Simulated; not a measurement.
## Rh: a changed input and its effect

System: Rh (Fm-3m, 1 atom in the cell).
Method of run A: DFT, PBE, plane waves, PAW, spin-polarised.

The structure was built on a prototype by a generator; it need not be a known phase. Text and figures count atoms from 1; the logs count them from 0 in places.

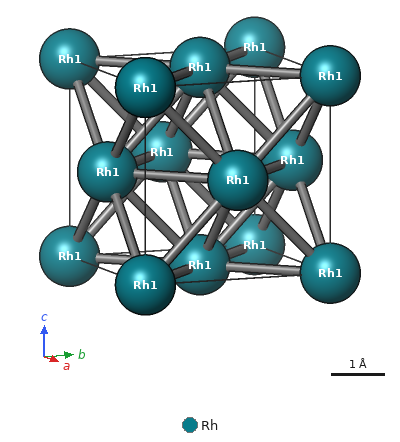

Figure 1. The structure as given in the input (ball-and-stick view of the cell 4 times as large as that of the calculation, set on its symmetry axes, seen slightly off an axis; atoms are numbered from 1 in the order of the input).

### The input, run A
```yaml
crystal:
  lattice:
    - [0.0, 1.9152057761, 1.9152057761]
    - [1.9152057761, 0.0, 1.9152057761]
    - [1.9152057761, 1.9152057761, 0.0]
  atoms:
    - { symbol: Rh, position: [0.0, 0.0, 0.0], spin: 3.0 }
kpoints:
  mp_grid: { grid: [19, 19, 19] }
scf:
  occupations: { method: fermi_dirac, width: 0.1 }
hamiltonian:
  xc: pbe
  pseudopotentials: { kind: paw }
output:
  forces: true
  stress: true
  write_density: true
  write_potential: true
  elf: true
  volumetric_format: npy
relax:
  f_tol: 0.005
  max_steps: 40
  cell: {}
magnetization:
  spin_polarized: true
```

Command:
```bash
dft run input.yaml --threads 3 --pin off --max-ram 8192MiB --backend cpu --events-out ev --progress --plain --runs-dir out
```

Hardware: 3 threads of Intel Xeon @ 2.90GHz (Ice Lake), 12 GiB of memory available, shared host.

### Output, shortened to warnings, some set-up lines, iterations and results (run A)
```
WARN: the starting moments were not kept: the SCF closed with an absolute magnetisation of 1.1e-6 μB, where they sum to 3 μB in size (1 site). That is at most 0.1 of that sum. Measured as dr2_m measures the in/out step, that magnetisation stands 8.8e-13 eV from none, at or under the dr2_threshold of 1.0e-7 eV: it is no larger than a step whose dr2_m would equal this threshold. The system may hold …
Basis set: ecut = 420 eV, 283 PW (Γ), exchange–correlation on 40×40×40 points (8 copies of the dense FFT grid, shifted against one another)
Symmetry: 48 space group operations
k-points: 220 of 6859
Initial density: superposition of atomic densities (chi_scale 0.1, normalization cell)
[...]
SCF iter   1: F=—  HF=-6402.308070 eV  |F-HF|=—  |Δ(HF+E_count)|=         —  Δρ=8.27e-2 (↑8.27e-2 ↓6.47e-2)  dr2=1.21e0  dr2_m=4.28e-1  M=1.450 μB ∫|m|=1.450 μB  β_m=0.30  …
SCF iter   2: F=—  HF=-6402.202796 eV  |F-HF|=—  |Δ(HF+E_count)|=   1.05e-1  Δρ=4.77e-2 (↑4.77e-2 ↓4.38e-2)  dr2=1.23e-1  dr2_m=2.36e-1  M=1.367 μB ∫|m|=1.367 μB  β_m=0.41  …
SCF iter   3: F=—  HF=-6403.139979 eV  |F-HF|=—  |Δ(HF+E_count)|=         —  Δρ=1.01e-1 (↑1.01e-1 ↓9.70e-2)  dr2=2.37e-2  dr2_m=1.23e0  M=0.133 μB ∫|m|=0.133 μB  β_m=1.00  …
SCF iter   4: F=—  HF=-6402.912246 eV  |F-HF|=—  |Δ(HF+E_count)|=   2.28e-1  Δρ=5.84e-3 (↑4.47e-3 ↓5.84e-3)  dr2=4.54e-3  dr2_m=2.26e-3  M=0.024 μB ∫|m|=0.024 μB  β_m=0.41  …
SCF iter   5: F=—  HF=-6402.911084 eV  |F-HF|=—  |Δ(HF+E_count)|=   1.16e-3  Δρ=3.03e-3 (↑3.03e-3 ↓2.73e-3)  dr2=6.50e-5  dr2_m=1.05e-3  M=0.015 μB ∫|m|=0.015 μB  β_m=0.44  …
[... 29 lines ...]
SCF iter   4: F=—  HF=-6402.912050 eV  |F-HF|=—  |Δ(HF+E_count)|=   4.81e-8  Δρ=1.55e-7 (↑1.55e-7 ↓1.51e-7)  dr2=4.38e-12  dr2_m=2.05e-14  M=0.000 μB ∫|m|=0.000 μB  β_m=0.69  …
SCF iter   5: F=—  HF=-6402.912050 eV  |F-HF|=—  |Δ(HF+E_count)|=  2.64e-11  Δρ=6.35e-8 (↑6.35e-8 ↓5.91e-8)  dr2=1.65e-12  dr2_m=2.31e-15  M=0.000 μB ∫|m|=0.000 μB  β_m=0.85  …
SCF iter   6: F=-6402.912050 eV  HF=-6402.912050 eV  |F-HF|=1.82e-12  |Δ(HF+E_count)|=  1.18e-11  Δρ=5.22e-8 (↑5.20e-8 ↓5.22e-8)  dr2=1.51e-12  dr2_m=5.65e-18  M=-0.000 μB …
SCF 4 converged in 6 iterations: F = -6402.912050 eV  dr2 = 1.51e-12
relax step   4: F+E_penalty+E_count = -6402.91204958 eV  Δ(F+E_penalty+E_count) = -9.812e-6 eV  max|allowed force component| = 0.000e0 eV/Å  Δτ_max = 0.0000 Å  P = -0.001 GPa …
basis re-selected at this cell: Δ(F+E_penalty+E_count) = -9.812e-6 eV, ΔP = -0.000 GPa vs the last step (what re-selecting the basis moved, of the pressure what is left beyond the Pulay correction that the steps carried, after the strain that the cell walked since its last selection, with what the …
SCF converged after 6 iterations
Magnetization: -0.0000 μB (8.5000 up, 8.5000 down)
Absolute magnetization: 0.0000 μB (∫|ρ↑−ρ↓|, with the PAW one-centre terms)
Spin contamination: 0.0000 ħ² per cell (⟨S²⟩ above its minimum at these occupations)
Per-site moments (μB) at R_I (Å): [(-3.3723622528414477e-9, 1.1177086561260003)]
Free energy (F): -6402.912050 eV
Harris-Foulkes:  -6402.912050 eV  (|F-HF|=1.82e-12)
Internal energy: -6402.865736 eV  (E = F + TS)
E sigma→0 (E₀):  -6402.888893 eV
Entropy (-TS):   -0.046313 eV (-46.313 meV/atom)
Fermi energy:    21.733451 eV
--- Per-component energies (eV) ---
  E_band       = -94.742901
  E_kinetic    = 572.784480
  E_local      = -1591.343003  (includes V_loc(G=0)·N_el)
  E_nonlocal   = 354.566476
  E_hartree    = 559.315524
  E_xc         = -221.743605
  E_vxc        = -278.357767  (∫ρ·V_xc dr)
  E_paw        = -3586.865435  (= ΣΔE_a)
  E_vpaw       = -271.025030  (= ΣTr[D̂ρ^β])
  E_aug_tail   = 0.000839  (compensation charges beyond the density's cutoff)
  E_ewald      = -2489.581012
  E_smearing   = -0.046313  (= −TS)
  E_closure    = 0.000000  (closes the sum)
  Σ components = -6402.912050   (vs F -6402.912050, Δ=0.00e0)
--- Forces (eV/Å), atoms counted from 1 ---
  atom   1  Rh    -0.00000000    -0.00000000    -0.00000000
  max |Σ_I F_I| component: 4.11e-32 eV/Å
--- Stress (GPa, compression-positive) ---
       -0.001008      -0.000000      -0.000000
       -0.000000      -0.001008      -0.000000
       -0.000000      -0.000000      -0.001008
  P = ⅓ Tr σ = -0.0010 GPa (-0.010 kbar)
--- Relaxed structure (3 steps of the walk, 3 accepted, 1 SCFs on fresh bases) ---
  F+E_penalty+E_count = -6402.91204958 eV   max|allowed force component| = 0.000e0 eV/Å   (the final SCF, on the basis selected at the relaxed cell)
  cell:  # Å, volume = 14.0669 Å³
    - [-3.8215290246716945e-35, 1.9159742306366008, 1.9159742306366008]
    - [1.9159742306366008, -1.2738430082238982e-35, 1.9159742306366008]
    - [1.9159742306366008, 1.9159742306366008, 4.076297626316472e-34]
  atoms:
[...]
```

The input of run B differs as follows (lines with − go, lines with + come):
```diff
-    - { symbol: Rh, position: [0.0, 0.0, 0.0], spin: 3.0 }
+    - { symbol: Rh, position: [0.0, 0.0, 0.0] }
-magnetization:
-  spin_polarized: true
```

How does run B compare with run A?

The energy is the same within 0.01 meV per atom. The SCF takes 16 iterations over all geometry steps against 31. On the same kind of shared host run B took about 0.29 times as long. The two runs start from different initial densities, which also moves the count.

### Output, shortened to warnings, some set-up lines, iterations and results (run B)
```
Basis set: ecut = 420 eV, 283 PW (Γ), exchange–correlation on 40×40×40 points (8 copies of the dense FFT grid, shifted against one another)
Symmetry: 48 space group operations
k-points: 220 of 6859
Initial density: superposition of atomic densities (neutral atoms: chi_scale 0, normalization atom), corrected by the library's trained network
[...]
SCF iter   1: F=—  HF=-6402.911948 eV  |F-HF|=—  |Δ(HF+E_count)|=         —  Δρ=2.83e-3  dr2=3.62e-4  ethr=1.77e-3  ⟨swp⟩=4.9  Hψ=15879  notcnv=0
SCF iter   2: F=—  HF=-6402.912016 eV  |F-HF|=—  |Δ(HF+E_count)|=   6.79e-5  Δρ=1.44e-3  dr2=6.89e-5  ethr=2.13e-6  ⟨swp⟩=2.9  Hψ=6646  notcnv=0
SCF iter   3: F=—  HF=-6402.912023 eV  |F-HF|=—  |Δ(HF+E_count)|=   7.35e-6  Δρ=7.37e-4  dr2=1.37e-5  ethr=4.05e-7  ⟨swp⟩=2.2  Hψ=4038  notcnv=0
SCF iter   4: F=—  HF=-6402.912034 eV  |F-HF|=—  |Δ(HF+E_count)|=   1.09e-5  Δρ=2.43e-4  dr2=1.72e-6  ethr=8.05e-8  ⟨swp⟩=2.4  Hψ=4203  notcnv=0
SCF iter   5: F=-6402.912035 eV  HF=-6402.912035 eV  |F-HF|=1.96e-8  |Δ(HF+E_count)|=   1.49e-6  Δρ=4.05e-5  dr2=6.86e-8  ethr=1.01e-8  ⟨swp⟩=2.1  Hψ=3904  notcnv=0
[... 14 lines ...]
SCF iter   2: F=—  HF=-6402.912037 eV  |F-HF|=—  |Δ(HF+E_count)|=   3.68e-5  Δρ=2.00e-4  dr2=1.16e-7  ethr=2.71e-9  ⟨swp⟩=1.0  Hψ=2860  notcnv=0
SCF iter   3: F=—  HF=-6402.912050 eV  |F-HF|=—  |Δ(HF+E_count)|=   1.27e-5  Δρ=5.93e-6  dr2=4.35e-9  ethr=6.82e-10  ⟨swp⟩=1.0  Hψ=2860  notcnv=0
SCF iter   4: F=-6402.912050 eV  HF=-6402.912050 eV  |F-HF|=4.55e-12  |Δ(HF+E_count)|=   1.26e-9  Δρ=4.40e-7  dr2=8.28e-12  ethr=1.00e-12  ⟨swp⟩=4.3  Hψ=13739  notcnv=0
SCF 4 converged in 4 iterations: F = -6402.912050 eV  dr2 = 8.28e-12
relax step   4: F+E_penalty+E_count = -6402.91204959 eV  Δ(F+E_penalty+E_count) = -9.812e-6 eV  max|allowed force component| = 0.000e0 eV/Å  Δτ_max = 0.0000 Å  P = -0.001 GPa …
basis re-selected at this cell: Δ(F+E_penalty+E_count) = -9.812e-6 eV, ΔP = -0.000 GPa vs the last step (what re-selecting the basis moved, of the pressure what is left beyond the Pulay correction that the steps carried, after the strain that the cell walked since its last selection, with what the …
SCF converged after 4 iterations
Free energy (F): -6402.912050 eV
Harris-Foulkes:  -6402.912050 eV  (|F-HF|=4.55e-12)
Internal energy: -6402.865736 eV  (E = F + TS)
E sigma→0 (E₀):  -6402.888893 eV
Entropy (-TS):   -0.046313 eV (-46.313 meV/atom)
Fermi energy:    21.733480 eV
--- Per-component energies (eV) ---
  E_band       = -94.742475
  E_kinetic    = 572.784544
  E_local      = -1591.341755  (includes V_loc(G=0)·N_el)
  E_nonlocal   = 354.566539
  E_hartree    = 559.315157
  E_xc         = -221.743618
  E_vxc        = -278.357786  (∫ρ·V_xc dr)
  E_paw        = -3586.865466  (= ΣΔE_a)
  E_vpaw       = -271.025062  (= ΣTr[D̂ρ^β])
  E_aug_tail   = 0.000839  (compensation charges beyond the density's cutoff)
  E_ewald      = -2489.581976
  E_smearing   = -0.046313  (= −TS)
  E_closure    = 0.000000  (closes the sum)
  Σ components = -6402.912050   (vs F -6402.912050, Δ=0.00e0)
--- Forces (eV/Å), atoms counted from 1 ---
  atom   1  Rh    -0.00000000     0.00000000     0.00000000
  max |Σ_I F_I| component: 3.70e-32 eV/Å
--- Stress (GPa, compression-positive) ---
       -0.000717      -0.000000      -0.000000
       -0.000000      -0.000717      -0.000000
       -0.000000      -0.000000      -0.000717
  P = ⅓ Tr σ = -0.0007 GPa (-0.007 kbar)
--- Relaxed structure (3 steps of the walk, 3 accepted, 1 SCFs on fresh bases) ---
  F+E_penalty+E_count = -6402.91204959 eV   max|allowed force component| = 0.000e0 eV/Å   (the final SCF, on the basis selected at the relaxed cell)
  cell:  # Å, volume = 14.0669 Å³
    - [6.369215041119487e-34, 1.9159734890256117, 1.9159734890256117]
    - [1.9159734890256117, 1.1719355675659856e-33, 1.9159734890256117]
    - [1.9159734890256117, 1.9159734890256117, 1.4012273090462873e-33]
  atoms:
    - { symbol: Rh, position: [0.0, 0.0, 0.0] }
```

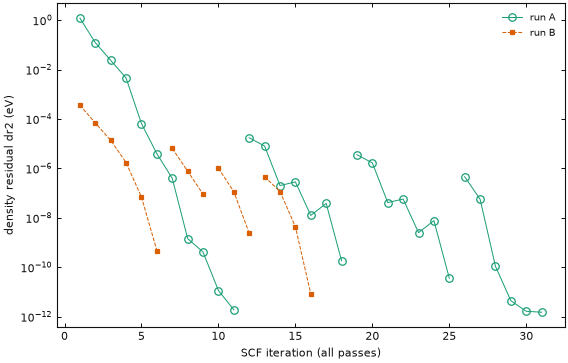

Figure 2. Convergence of the two runs: density residual dr2 against the SCF iteration. A break in a curve parts two SCF passes. Run A takes 31 iterations in all, and run B takes 16.

### The two runs side by side

| quantity | run A | run B |
| --- | --- | --- |
| outcome | converged | converged |
| free energy per atom (eV) | −6402.9120 | −6402.9120 |
| energy per atom, smearing taken to zero (eV) | −6402.8889 | −6402.8889 |
| net moment of the cell (μB) | 0.00 | – |
| absolute moment of the cell (μB) | 0.00 | – |
| pressure (GPa) | 0.00 | 0.00 |
| largest force (eV/Å) | 0.000 | 0.000 |
| SCF iterations | 31 | 16 |
| irreducible k-points | 220 | 220 |
| wall time (shared host) | 8.6 s | 2.5 s |

For run A: Warnings: starting moments were lost or changed.
